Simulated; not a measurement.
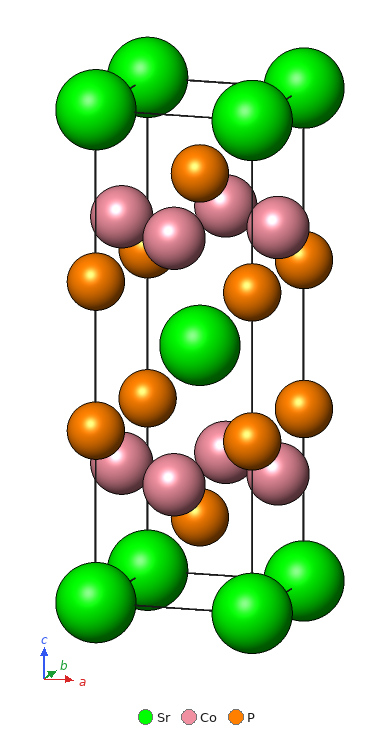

Crystal structure, spheres-only style, seen slightly off an axis. The wireframe shows the conventional unit cell.

SrCo$_{2}$P$_{2}$, ThCr₂Si₂ type, space group I4/mmm (No. 139), a = 3.787 Å, b = 3.787 Å, c = 11.588 Å, α = 90.00°, β = 90.00°, γ = 90.00°. Its origin is a structure type known for this compound. Earlier steps of the study, as a rule a relaxation of our own, may have changed the cell and positions, so they can lie some per cent off the listed ones. A calculation with the program used it as input.

This one geometry was computed with an electronic-structure code (DFT, plane waves, PAW) at four levels of theory: r2SCAN, PBE with spin-orbit coupling, LDA and PBEsol.

Which level gives the highest pressure at this volume, and what does that say about its equilibrium volume?

Highest: PBE with spin-orbit coupling (0.0 GPa), which points to the largest equilibrium volume. Lowest, with the smallest volume: LDA (-8.3 GPa). Levels within 0.5 GPa of each other can't be told apart.

How does the band gap change with the level of theory?

All levels give a metal.

Collect the results in a table.

| level | cutoff (eV) | k-mesh of the run's cell | gap (eV) | pressure (GPa) | absolute moment (μB/atom) |
| --- | --- | --- | --- | --- | --- |
| r2SCAN | 500 | 10×10×10 | metal | -2.1 | 0.25 |
| PBE with spin-orbit coupling | 420 | 10×10×10 | metal | 0.0 | 0.18 |
| LDA | 420 | 10×10×10 | metal | -8.3 | 0.15 |
| PBEsol | 420 | 10×10×10 | metal | -4.8 | 0.17 |

Gaps are taken on the k-mesh, the band path or extra points of each run.

Wall-clock times with 5 atoms in the input: LDA single point, 3.1 s; PBEsol single point, 3.9 s; r2SCAN single point, 19 s; PBE single point with spin-orbit coupling, 43 s. They ran on 4 threads of AMD EPYC 9R45 (Zen 5). Launch command: `dft run input.yaml --threads 4 --pin off --max-ram 7168MiB --backend cpu --events-out ev --progress --plain --runs-dir out`. Each time covers all that its run computed. The hosts were shared with other jobs. The program was a development build.
